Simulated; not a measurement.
Structure (in its standard cell), the end point of a relaxation at fixed volume with the program, DFT PBE, scalar-relativistic, plane waves, PAW; the starting structure was generated, so it need not be a known form of this composition:

```
Th N
1.0
     4.15881    0.00000    0.00000
     0.00000    4.15881    0.00000
     0.00000    0.00000    5.95090
Th N
2 2
Direct
  0.50000 0.00000 0.18436
  0.00000 0.50000 0.81564
  0.00000 0.00000 0.00000
  0.50000 0.50000 0.00000
```

Predict the [110] zone-axis pattern (80 kV, kinematic, B = 0.5 Å²).

The spots form a rectangular net whose two shortest vectors correspond to d = 5.95 Å and 2.94 Å, 90.0° apart. They are 0 0 1 and 1 -1 0. The pattern has symmetry 2mm. Reflections such as 2 -2 -4, 2 -2 4 are allowed by the space group alone, but for these atoms absent or too weak to see.

Strongest reflections with d > 0.94 Å, one of each family (|F|² from tabulated Gaussian fits of the electron scattering factors, times a small damping for the curvature of the Ewald sphere):

| hkl | d (Å) | I (strongest = 100) |
| --- | --- | --- |
| 1 -1 0 | 2.941 | 100 |
| 0 0 1 | 5.951 | 95 |
| 1 -1 3 | 1.644 | 55 |
| 1 -1 2 | 2.092 | 53 |
| 2 -2 0 | 1.470 | 46 |
| 0 0 3 | 1.984 | 41 |

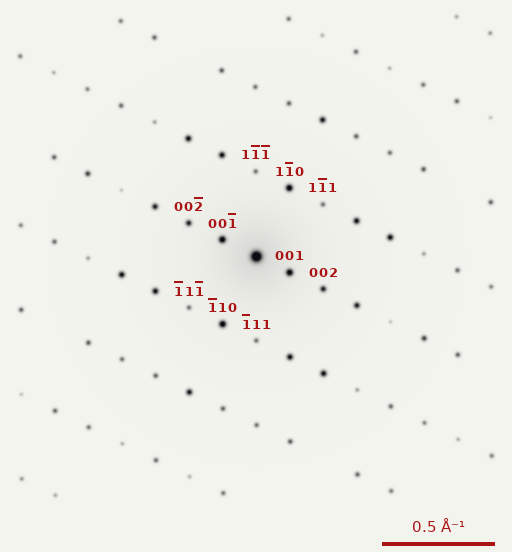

Calculated pattern, seen from the source side with [110] pointing towards the source.

A run of the PBE fixed-volume relaxation behind this (4 atoms in its input) took 21 s of wall time on 2 threads of Arm Neoverse V1, with a peak memory of 0.44 GiB. Launch command: `dft run input.yaml --threads 2 --pin off --max-ram 3072MiB --backend cpu --events-out ev --progress --plain --runs-dir out`. The host was shared, so the time is rough. The program was a development build.
